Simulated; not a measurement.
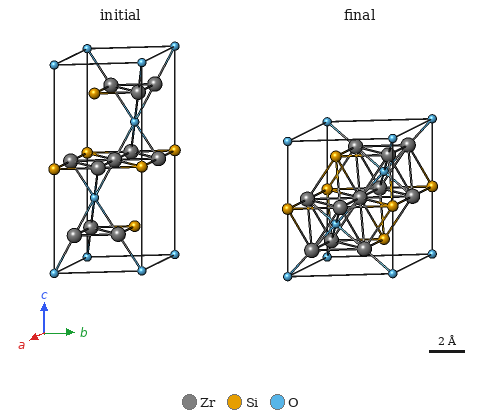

The structure of crystalline Zr$_{3}$SiO (a generated structure, set up in R-3m) (coarse preliminary run) before (left) and after (right) a relaxation, at one scale.

Style: ball-and-stick. Shown: the conventional cell (3 times the calculation's cell), slightly off an axis. Lengths and directions refer to the drawn axes.

Level of theory: DFT PBE, scalar-relativistic, plane waves, PAW. Set-up: plane-wave cutoff 420 eV; k-point mesh 6 × 6 × 6; occupations gaussian; smearing width 0.1 eV; no spin polarisation; cell and atoms relaxed; force threshold 0.04 eV/Å; at most 70 steps.

### What changed between the two?

The energy falls by 7.681 eV per cell of the calculation in 10 accepted moves (12 points after the start). All forces vanish by symmetry, so only the cell relaxes. Pressure: 26.66 GPa at the start and 0.15 GPa at the end. The SCF was repeated twice at an unchanged geometry on a basis and grid sized afresh for the cell, which shifted the energy by 0.134 eV per cell of the calculation at most. The atoms keep their places relative to the cell (all moves are under 0.005 Å). The drawn cell changes as follows: a = b 5.085 → 6.092 Å (+19.8 %), c 12.211 → 7.928 Å (−35.1 %); the volume changes by −6.8 %. Among the contacts that change: Si–Zr 4.327 → 3.174 Å, Zr–Zr 4.327 → 3.174 Å, Zr–Zr 2.542 → 3.046 Å, Si–Zr 2.542 → 3.046 Å. New near contacts form: Si–Zr (4.33 → 3.17 Å), Zr–Zr (4.33 → 3.17 Å). Among the angles between lasting bonds that change: Zr–O–Zr 60.9° → 87.6°, Zr–O–Zr 119.1° → 92.4°. The space group stays R-3m (No. 166). Cost: 72 s on 1 thread of Arm Neoverse V1, on a shared host, peak memory 0.4 GiB.
